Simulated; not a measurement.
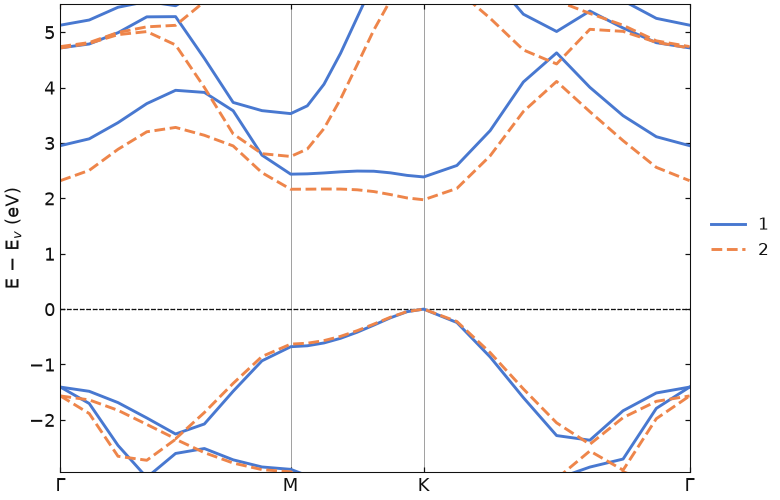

Band structures of SiC (slab), 2 atoms in the cell, in two conditions, on a common k axis. Each is counted from its own valence-band top. Method: DFT PBE+D3(BJ), scalar-relativistic, plane waves, PAW, no spin polarisation.

Q: Which set of bands belongs to which condition: +2 % biaxial strain or +7 % biaxial strain?

A: 1: +2 % biaxial strain; 2: +7 % biaxial strain. With +2 % biaxial strain the gap along the path is 2.39 eV, direct; with +7 % biaxial strain the gap along the path is 1.97 eV, direct.

Time and hardware: of two timed runs behind this (PBE+D3(BJ) relaxation; inputs of 2 atoms), the shorter needed 7.3 s of wall time and the longer 7.8 s, on one thread (processor not recorded). The program was a development build.
